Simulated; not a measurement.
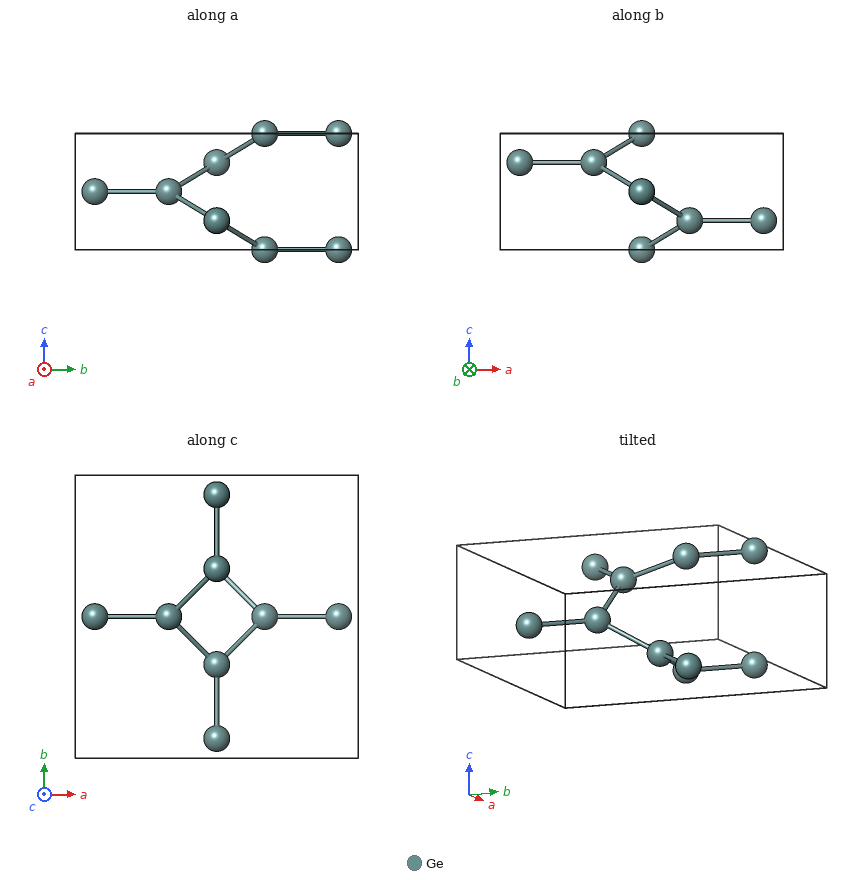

Ball-and-stick model, viewed along the a axis, along the b axis, along the c axis and slightly off an axis. The conventional unit cell is drawn as a box.

Lattice parameters: a = 9.528 Å, b = 9.528 Å, c = 3.912 Å, α = 90.00°, β = 90.00°, γ = 90.00°.

### Set out the cell and atoms as a table of Wyckoff sites, with free fractional coordinates to two decimals.

Space group P4_322 (No. 95).
| atom | site | x | y | z |
| --- | --- | --- | --- | --- |
| Ge | 4b | 0.50 | 0.93 | 0.00 |
| Ge | 4b | 0.50 | 0.67 | 0.00 |

The initial geometry was a structure type filled with this element by a generator (whether the element takes this form wasn't checked). This is the structure after a relaxation with the program, DFT PBE, scalar-relativistic, plane waves, PAW.

Timing: the PBE cell relaxation behind this (8 atoms in its input) took 16 min of wall time on one thread of Arm Neoverse V1, with a peak memory of 0.84 GiB. The host was shared, so the time is rough. The program was a development build.
